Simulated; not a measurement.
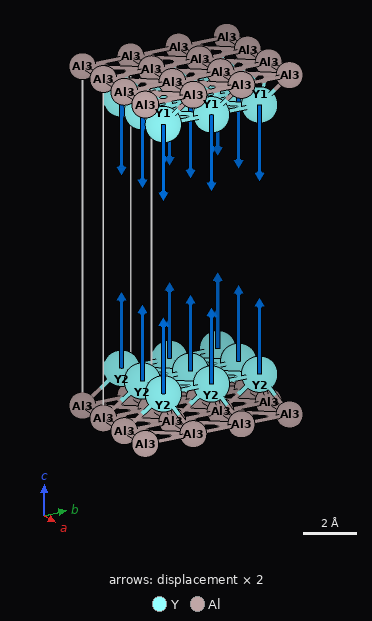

This is a relaxation of crystalline Y2Al (a generated structure, set up in P-6m2) (coarse preliminary run). The starting structure is drawn; blue arrows show the displacements (the part carried along by the change of the cell is left out), magnified 2 times.

A ball-and-stick model of the cell of the calculation, repeated 3 × 3 × 1 with one cell outlined, seen slightly off an axis.

The calculation used an electronic-structure code, DFT PBE, scalar-relativistic, plane waves, PAW.

The input:
```yaml
crystal:
  lattice:
    - [2.71020155, 0.0, 0.0]
    - [-1.35510078, 2.3471034, 0.0]
    - [0.0, 0.0, 13.23087278]
  atoms:
    - { symbol: "Y", position: [0.33333333, 0.66666667, 0.89683312] }
    - { symbol: "Y", position: [0.33333333, 0.66666667, 0.10316688] }
    - { symbol: Al, position: [0.0, 0.0, 0.0] }
basis:
  ecutwfc: 420
kpoints:
  mp_grid: { grid: [6, 6, 2] }
hamiltonian:
  xc: pbe
scf:
  occupations: { method: gaussian, width: 0.1 }
  lower_state_search: "off"
output:
  forces: true
  stress: true
  eigenvalues: true
relax:
  adjacent_minimum: "off"
  f_tol: 0.04
  max_steps: 70
  cell: { stress_tol: 0.4 }
```

Launched with:
```bash
dft run input.yaml --threads 1 --pin off --max-ram 2560MiB --backend cpu --events-out ev --progress --plain --runs-dir out
```

**Atoms of which element are displaced furthest, and by how much?**

Yttrium: up to 1.52 Å, against 0.00 Å for aluminium.

**What did the optimiser do to the structure, and how much energy did it gain?**

The energy falls by 7540 meV per atom in 22 accepted moves (24 points after the start). The largest force component goes from 23 to 0.0016 eV/Å. The pressure goes from 90.26 to 0.15 GPa. The SCF was repeated twice at an unchanged geometry on a basis and grid sized afresh for the cell, which shifted the energy by 18.3 meV per atom at most. The largest moves relative to the cell, 1.52 Å, are those of Y1 and Y2. Y2 goes along +c. Al stays in place. The volume changes by +1.0 %, with a = b 2.710 → 3.486 Å (+28.6 %), c 13.231 → 8.082 Å (−38.9 %). Some distances before and after: Y1–Y2 10.501 → 3.370 Å, Y1–Y2 (another image) 2.730 → 4.712 Å, Y1–Al3 2.076 → 3.098 Å, Y1–Y1 2.710 → 3.486 Å. New near contacts form: Y1–Y2 (10.50 → 3.37 Å). Bond angles that change, for instance: Y1–Al3–Y2 82.2° → 99.0°, Y1–Al3–Y1 81.5° → 68.5°, Y1–Al3–Y2 135.7° → 142.1°. The space group stays P-6m2 (No. 187). The run took 57 s on 1 thread of Arm Neoverse V2, on a shared host, peak memory 0.34 GiB.

Limits of the set-up: the k-point mesh may be coarse for a cell with partly filled bands.
